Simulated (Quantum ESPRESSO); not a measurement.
# CoO (P-6m2) in Quantum ESPRESSO: reference runs

How does CoO come out in PBE? The cell is run as given and disturbed.

Program: Quantum ESPRESSO 7.5. These are calculated values, not measurements. Logs are shortened: lines on timing, memory, paths and dates and some standing lists are left out, and cuts for length are marked.

**1. The crystal as given**

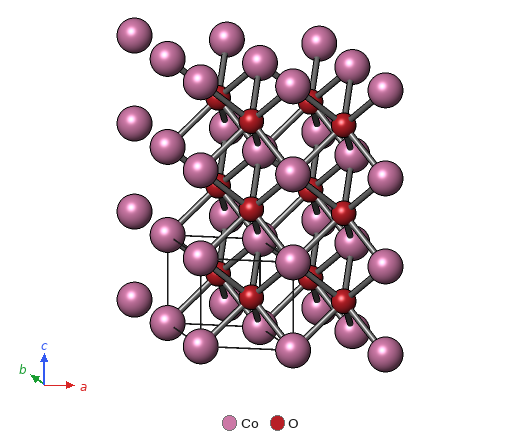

The structure, seen slightly off an axis (cobalt pink, oxygen red).

Measurements of this composition are mostly on another form, of space group No. 225.

**2. Single point, PBE, collinear spin, ferromagnetic start**

File pw.in:

```
&CONTROL
  calculation = 'scf'
  prefix = 'pwscf'
  outdir = './tmp'
  pseudo_dir = './pseudo'
  tprnfor = .true.
  tstress = .true.
  disk_io = 'low'
/
&SYSTEM
  ibrav = 0
  celldm(1) = 8
  nat = 2
  ntyp = 2
  ecutwfc = 55
  ecutrho = 440
  nbnd = 21
  occupations = 'smearing'
  smearing = 'fd'
  degauss = 0.00367493
  nspin = 2
  starting_magnetization(1) = 0.1176
  starting_magnetization(2) = 0
/
&ELECTRONS
  conv_thr = 4d-10
  electron_maxstep = 120
  mixing_beta = 0.3
/
ATOMIC_SPECIES
Co    58.9332 Co_pbe_v1.2.uspp.F.UPF
O     15.9990 O.pbe-n-kjpaw_psl.0.1.UPF
CELL_PARAMETERS alat
  0.6747029093349   0.0000000000000   0.0000000000000
 -0.3373514534864   0.5843098585488   0.0000000000000
  0.0000000000000   0.0000000000000   0.6584766106148
ATOMIC_POSITIONS crystal
Co     0.0000000000    0.0000000000    0.0000000000
O      0.6666666667    0.3333333333    0.5000000000
K_POINTS automatic
11 11 10 0 0 0
```

File pp_density.in:

```
&INPUTPP
  prefix = 'pwscf'
  outdir = './tmp'
  filplot = 'density.dat'
  plot_num = 0
/
&PLOT
  nfile = 1
  filepp(1) = 'density.dat'
  iflag = 3
  output_format = 6
  fileout = 'density.cube'
/
```

File pp_potential.in:

```
&INPUTPP
  prefix = 'pwscf'
  outdir = './tmp'
  filplot = 'potential.dat'
  plot_num = 11
/
&PLOT
  nfile = 1
  filepp(1) = 'potential.dat'
  iflag = 3
  output_format = 6
  fileout = 'potential.cube'
/
```

File pp_spin.in:

```
&INPUTPP
  prefix = 'pwscf'
  outdir = './tmp'
  filplot = 'spin.dat'
  plot_num = 6
/
&PLOT
  nfile = 1
  filepp(1) = 'spin.dat'
  iflag = 3
  output_format = 6
  fileout = 'spin.cube'
/
```

Potentials or basis: SSSP 1.3 efficiency PBE.

Run with:

```console
$ OMP_NUM_THREADS=1 pw.x -in pw.in > pw.out
$ OMP_NUM_THREADS=1 pp.x -in pp_density.in > pp_density.out
$ OMP_NUM_THREADS=1 pp.x -in pp_potential.in > pp_potential.out
$ OMP_NUM_THREADS=1 pp.x -in pp_spin.in > pp_spin.out
```

pw.out:

```text
This program is part of the open-source Quantum ESPRESSO suite
     for quantum simulation of materials; please cite
         "P. Giannozzi et al., J. Phys.:Condens. Matter 21 395502 (2009);
         "P. Giannozzi et al., J. Phys.:Condens. Matter 29 465901 (2017);
         "P. Giannozzi et al., J. Chem. Phys. 152 154105 (2020);
     in publications or presentations arising from this work. More details at

     file O.pbe-n-kjpaw_psl.0.1.UPF: wavefunction(s)  2P renormalized
     Message from routine setup:
     using ibrav=0 with symmetry is DISCOURAGED, use correct ibrav instead

     G-vector sticks info
     --------------------
     sticks:   dense  smooth     PW     G-vecs:    dense   smooth      PW
     Sum         877     439    139                20639     7339    1305

     Using Slab Decomposition

     bravais-lattice index     =            0
     lattice parameter (alat)  =       8.0000  a.u.
     unit-cell volume          =     132.9126 (a.u.)^3
     number of atoms/cell      =            2
     number of atomic types    =            2
     number of electrons       =        23.00
     number of Kohn-Sham states=           21
     kinetic-energy cutoff     =      55.0000  Ry
     charge density cutoff     =     440.0000  Ry
     scf convergence threshold =      4.0E-10
     mixing beta               =       0.3000
     number of iterations used =            8  plain     mixing
     Exchange-correlation= SLA  PW   PBX  PBC
                           (   1   4   3   4   0   0   0)

     celldm(1)=   8.000000  celldm(2)=   0.000000  celldm(3)=   0.000000
     celldm(4)=   0.000000  celldm(5)=   0.000000  celldm(6)=   0.000000

     crystal axes: (cart. coord. in units of alat)
               a(1) = (   0.674703   0.000000   0.000000 )
               a(2) = (  -0.337351   0.584310   0.000000 )
               a(3) = (   0.000000   0.000000   0.658477 )

     reciprocal axes: (cart. coord. in units 2 pi/alat)
               b(1) = (  1.482134  0.855710 -0.000000 )
               b(2) = (  0.000000  1.711421  0.000000 )
               b(3) = (  0.000000 -0.000000  1.518657 )

     PseudoPot. # 1 for Co read from file:
     Co_pbe_v1.2.uspp.F.UPF
     Pseudo is Ultrasoft + core correction, Zval = 17.0
     Generated by new atomic code, or converted to UPF format
     Using radial grid of  863 points,  6 beta functions with:
                l(1) =   0
                l(2) =   0
                l(3) =   1
                l(4) =   1
                l(5) =   2
                l(6) =   2
     Q(r) pseudized with  8 coefficients,  rinner =    1.200   1.200   1.200
                                                       1.200   1.200

     PseudoPot. # 2 for O  read from file:
     O.pbe-n-kjpaw_psl.0.1.UPF
     Pseudo is Projector augmented-wave + core cor, Zval =  6.0
     Generated using "atomic" code by A. Dal Corso  v.5.0.99 svn rev. 10869
     Shape of augmentation charge: BESSEL
     Using radial grid of 1095 points,  4 beta functions with:
                l(1) =   0
                l(2) =   0
                l(3) =   1
                l(4) =   1
     Q(r) pseudized with 0 coefficients

     atomic species   valence    mass     pseudopotential
     Co               17.00    58.93320     Co( 1.00)
     O                 6.00    15.99900     O ( 1.00)

     Starting magnetic structure
     atomic species   magnetization
     Co              0.118
     O               0.000

     12 Sym. Ops. (no inversion) found

   Cartesian axes

     site n.     atom                  positions (alat units)
         1        Co     tau(   1) = (   0.0000000   0.0000000   0.0000000  )
         2        O      tau(   2) = (   0.3373515   0.1947700   0.3292383  )

     number of k points=    96  Fermi-Dirac smearing, width (Ry)=  0.0037
                       cart. coord. in units 2pi/alat
        k(    1) = (   0.0000000   0.0000000   0.0000000), wk =   0.0008264
        k(    2) = (   0.0000000   0.0000000   0.1518657), wk =   0.0016529
        k(    3) = (   0.0000000   0.0000000   0.3037314), wk =   0.0016529
        k(    4) = (   0.0000000   0.0000000   0.4555970), wk =   0.0016529
        k(    5) = (   0.0000000   0.0000000   0.6074627), wk =   0.0016529
        k(    6) = (   0.0000000   0.0000000  -0.7593284), wk =   0.0008264
[... 88 lines left out ...]
        k(   95) = (   0.4042183   0.8557104   0.6074627), wk =   0.0099174
        k(   96) = (   0.4042183   0.8557104  -0.7593284), wk =   0.0049587

     Dense  grid:    20639 G-vectors     FFT dimensions: (  40,  40,  36)

     Smooth grid:     7339 G-vectors     FFT dimensions: (  25,  25,  25)

     Check: negative core charge=   -0.000026
     Generating pointlists ...
     new r_m :   0.2104 (alat units)  1.6831 (a.u.) for type    1
     new r_m :   0.2104 (alat units)  1.6831 (a.u.) for type    2

     Initial potential from superposition of free atoms

     starting charge      22.0000, renormalised to      23.0000
     Starting wfcs are   17 randomized atomic wfcs +    4 random wfcs

     Self-consistent Calculation

     iteration #  1     ecut=    55.00 Ry     beta= 0.30
     Davidson diagonalization with overlap
     ethr =  1.00E-02,  avg # of iterations =  5.1

     total energy              =    -337.85092157 Ry
     estimated scf accuracy    <       7.08982796 Ry

     total magnetization       =     2.70 Bohr mag/cell
     absolute magnetization    =     2.70 Bohr mag/cell

     iteration #  2     ecut=    55.00 Ry     beta= 0.30
     Davidson diagonalization with overlap
     ethr =  1.00E-02,  avg # of iterations =  2.0

     total energy              =    -338.86747120 Ry
     estimated scf accuracy    <       9.27037648 Ry

     total magnetization       =     0.18 Bohr mag/cell
     absolute magnetization    =     0.23 Bohr mag/cell

     iteration #  3     ecut=    55.00 Ry     beta= 0.30
     Davidson diagonalization with overlap
     ethr =  1.00E-02,  avg # of iterations =  1.2

     total energy              =    -340.06806445 Ry
     estimated scf accuracy    <       0.35053793 Ry

     total magnetization       =     3.01 Bohr mag/cell
     absolute magnetization    =     3.02 Bohr mag/cell

     iteration #  4     ecut=    55.00 Ry     beta= 0.30
     Davidson diagonalization with overlap
     ethr =  1.52E-03,  avg # of iterations =  1.0

     total energy              =    -340.07878468 Ry
     estimated scf accuracy    <       0.11835293 Ry

     total magnetization       =     2.99 Bohr mag/cell
     absolute magnetization    =     3.01 Bohr mag/cell

     iteration #  5     ecut=    55.00 Ry     beta= 0.30
     Davidson diagonalization with overlap
     ethr =  5.15E-04,  avg # of iterations =  1.1

     total energy              =    -340.06675868 Ry
     estimated scf accuracy    <       0.10756146 Ry

     total magnetization       =     2.99 Bohr mag/cell
     absolute magnetization    =     3.01 Bohr mag/cell

     iteration #  6     ecut=    55.00 Ry     beta= 0.30
     Davidson diagonalization with overlap
     ethr =  4.68E-04,  avg # of iterations =  1.1

     total energy              =    -340.07886448 Ry
     estimated scf accuracy    <       0.00420044 Ry

     total magnetization       =     3.00 Bohr mag/cell
     absolute magnetization    =     3.04 Bohr mag/cell

     iteration #  7     ecut=    55.00 Ry     beta= 0.30
     Davidson diagonalization with overlap
     ethr =  1.83E-05,  avg # of iterations =  2.6

     total energy              =    -340.07930314 Ry
     estimated scf accuracy    <       0.00140156 Ry

     total magnetization       =     3.00 Bohr mag/cell
     absolute magnetization    =     3.05 Bohr mag/cell

     iteration #  8     ecut=    55.00 Ry     beta= 0.30
     Davidson diagonalization with overlap
     ethr =  6.09E-06,  avg # of iterations =  1.2

     total energy              =    -340.07913717 Ry
     estimated scf accuracy    <       0.00065778 Ry

     total magnetization       =     3.00 Bohr mag/cell
     absolute magnetization    =     3.06 Bohr mag/cell

     iteration #  9     ecut=    55.00 Ry     beta= 0.30
     Davidson diagonalization with overlap
     ethr =  2.86E-06,  avg # of iterations =  1.8

     total energy              =    -340.07921287 Ry
     estimated scf accuracy    <       0.00058720 Ry

     total magnetization       =     3.00 Bohr mag/cell
     absolute magnetization    =     3.06 Bohr mag/cell

     iteration # 10     ecut=    55.00 Ry     beta= 0.30
     Davidson diagonalization with overlap
     ethr =  2.55E-06,  avg # of iterations =  1.2

     total energy              =    -340.07933719 Ry
     estimated scf accuracy    <       0.00009766 Ry

     total magnetization       =     3.00 Bohr mag/cell
     absolute magnetization    =     3.06 Bohr mag/cell

     iteration # 11     ecut=    55.00 Ry     beta= 0.30
     Davidson diagonalization with overlap
     ethr =  4.25E-07,  avg # of iterations =  1.3

     total energy              =    -340.07935432 Ry
     estimated scf accuracy    <       0.00000071 Ry

     total magnetization       =     3.00 Bohr mag/cell
     absolute magnetization    =     3.07 Bohr mag/cell

     iteration # 12     ecut=    55.00 Ry     beta= 0.30
     Davidson diagonalization with overlap
     ethr =  3.08E-09,  avg # of iterations =  2.0

     total energy              =    -340.07935473 Ry
     estimated scf accuracy    <       0.00000033 Ry

     total magnetization       =     3.00 Bohr mag/cell
     absolute magnetization    =     3.07 Bohr mag/cell

     iteration # 13     ecut=    55.00 Ry     beta= 0.30
     Davidson diagonalization with overlap
     ethr =  1.44E-09,  avg # of iterations =  1.0

     total energy              =    -340.07935488 Ry
     estimated scf accuracy    <       0.00000005 Ry

     total magnetization       =     3.00 Bohr mag/cell
     absolute magnetization    =     3.07 Bohr mag/cell

     iteration # 14     ecut=    55.00 Ry     beta= 0.30
     Davidson diagonalization with overlap
     ethr =  2.19E-10,  avg # of iterations =  2.0

     total energy              =    -340.07935493 Ry
     estimated scf accuracy    <       0.00000002 Ry

     total magnetization       =     3.00 Bohr mag/cell
     absolute magnetization    =     3.07 Bohr mag/cell

     iteration # 15     ecut=    55.00 Ry     beta= 0.30
     Davidson diagonalization with overlap
     ethr =  8.17E-11,  avg # of iterations =  1.0

     total energy              =    -340.07935494 Ry
     estimated scf accuracy    <          1.6E-09 Ry

     total magnetization       =     3.00 Bohr mag/cell
     absolute magnetization    =     3.07 Bohr mag/cell

     iteration # 16     ecut=    55.00 Ry     beta= 0.30
     Davidson diagonalization with overlap
     ethr =  7.17E-12,  avg # of iterations =  2.0

     Magnetic moment per site  (integrated on atomic sphere of radius R)
     atom   1 (R=0.210)  charge= 14.6538  magn=  2.5299
     atom   2 (R=0.210)  charge=  5.7741  magn=  0.4200

     End of self-consistent calculation

     Number of k-points >= 100: set verbosity='high' to print the bands.

     the Fermi energy is    13.4485 ev

!    total energy              =    -340.07935495 Ry
     estimated scf accuracy    <          9.6E-11 Ry
     smearing contrib. (-TS)   =      -0.00199553 Ry
     internal energy E=F+TS    =    -340.07735941 Ry

     The total energy is F=E-TS. E is the sum of the following terms:
     one-electron contribution =    -186.06115222 Ry
     hartree contribution      =     106.03189836 Ry
     xc contribution           =     -40.07478371 Ry
     ewald contribution        =    -210.45058318 Ry
     one-center paw contrib.   =      -9.52273867 Ry

     total magnetization       =     3.00 Bohr mag/cell
     absolute magnetization    =     3.07 Bohr mag/cell

     convergence has been achieved in  16 iterations

     Forces acting on atoms (cartesian axes, Ry/au):

     atom    1 type  1   force =     0.00000000    0.00000000    0.00000000
     atom    2 type  2   force =     0.00000000    0.00000000    0.00000000

     Total force =     0.000000     Total SCF correction =     0.000000

     Computing stress (Cartesian axis) and pressure

          total   stress  (Ry/bohr**3)                   (kbar)     P=      -90.47
  -0.00051877   0.00000000   0.00000000          -76.31        0.00        0.00
   0.00000000  -0.00051877   0.00000000            0.00      -76.31        0.00
   0.00000000   0.00000000  -0.00080748            0.00        0.00     -118.78

=------------------------------------------------------------------------------=
   JOB DONE.
=------------------------------------------------------------------------------=
```

Wall time 71 s (1 thread of Arm Neoverse V1, shared host); peak memory 0.17 GiB.

Results:

* Free energy: -4627.0153 eV
* Pressure: -9.0 GPa
* Band gap on the k mesh: none (metal or under the smearing width)
* Net moment: 3.00 μB per cell
* Absolute moment: 3.07 μB per cell
* Site moments: Co +2.53; O +0.42 μB
* Valence electrons inside the program's atomic spheres: Co 14.65; O 5.77

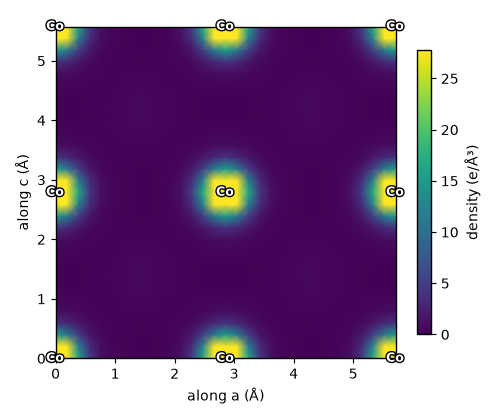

Electron density as the program wrote it (valence pseudo-density) in the ac plane at y = 0.000 (fractional), which holds Co.

Caveat: a cell with one magnetic atom can't hold antiferromagnetic order, which such compounds often take; semilocal functionals often make such compounds metallic where correlation or magnetic order opens a gap, which also shifts bond lengths.

**3. Single point, PBE, collinear spin, ferromagnetic start (atoms moved at random, drawn with an rms of 0.05 Å)**

File pw.in:

```
&CONTROL
  calculation = 'scf'
  prefix = 'pwscf'
  outdir = './tmp'
  pseudo_dir = './pseudo'
  tprnfor = .true.
  tstress = .true.
  disk_io = 'nowf'
/
&SYSTEM
  ibrav = 0
  nat = 2
  ntyp = 2
  ecutwfc = 55
  ecutrho = 440
  nbnd = 21
  occupations = 'smearing'
  smearing = 'fd'
  degauss = 0.00367493
  nspin = 2
  starting_magnetization(1) = 0.1176
  starting_magnetization(2) = 0
/
&ELECTRONS
  conv_thr = 4d-10
  electron_maxstep = 120
  mixing_beta = 0.3
/
ATOMIC_SPECIES
Co    58.9332 Co_pbe_v1.2.uspp.F.UPF
O     15.9990 O.pbe-n-kjpaw_psl.0.1.UPF
CELL_PARAMETERS angstrom
   2.8562992300    0.0000000000    0.0000000000
  -1.4281496100    2.4736276900    0.0000000000
   0.0000000000    0.0000000000    2.7876065300
ATOMIC_POSITIONS crystal
Co     0.0117820000    0.0045690000   -0.0189760000
O      0.6454250000    0.3278740000    0.5075580000
K_POINTS automatic
11 11 10 0 0 0
```

Potentials or basis: SSSP 1.3 efficiency PBE.

Run with:

```console
$ OMP_NUM_THREADS=1 pw.x -in pw.in > pw.out
```

It took 7.6 min on 1 thread of Arm Neoverse V1, shared host; peak memory 0.47 GiB.

It converged, with:

```
Free energy                                           : -4627.0049 eV
Pressure                                              : -8.0 GPa
Largest force                                         : 0.212 eV/Å
Band gap on the k mesh                                : none (metal or under the smearing width)
Net moment                                            : 3.00 μB per cell
Absolute moment                                       : 3.06 μB per cell
Site moments                                          : Co +2.49; O +0.41 μB
Valence electrons inside the program's atomic spheres : Co 14.42; O 5.54
```

Forces in eV/Å, atoms in the order of the input:
```
Co  -0.189 -0.060  0.074
O    0.189  0.060 -0.074
```

Stress tensor (GPa, compression positive):
```
 -6.58   0.16  -1.01
  0.16  -6.82  -0.40
 -1.01  -0.40 -10.50
```

Levels at points of the mesh, in eV from the Fermi level:
Spin up:
| k point | band 9 | band 10 | band 11 | band 12 | band 13 | band 14 | band 15 | band 16 | band 17 | band 18 |
| --- | --- | --- | --- | --- | --- | --- | --- | --- | --- | --- |
| (0.00, 0.00, 0.00) | -3.67 | -2.98 | -2.94 | -1.33 | -1.09 | 0.31 | 14.02 | 15.62 | 16.12 | 17.86 |
| (0.00, 0.00, -0.50) | -3.44 | -3.38 | -2.58 | -1.66 | -1.02 | 6.25 | 6.60 | 20.51 | 20.87 | 20.92 |
Spin down:
```
            k point  band 6  band 7  band 8  band 9  band 10  band 11  band 12  band 13  band 14  band 15
 (0.00, 0.00, 0.00)   -3.56   -3.53   -3.28   -2.27     0.08     0.15     0.53     0.91     1.08    14.52
(0.00, 0.00, -0.50)   -8.10   -3.29   -2.65   -0.98    -0.88    -0.05     0.49     1.21     6.93     7.09
```

Caveat: a cell with one magnetic atom can't hold antiferromagnetic order, which such compounds often take; semilocal functionals often make such compounds metallic where correlation or magnetic order opens a gap, which also shifts bond lengths.
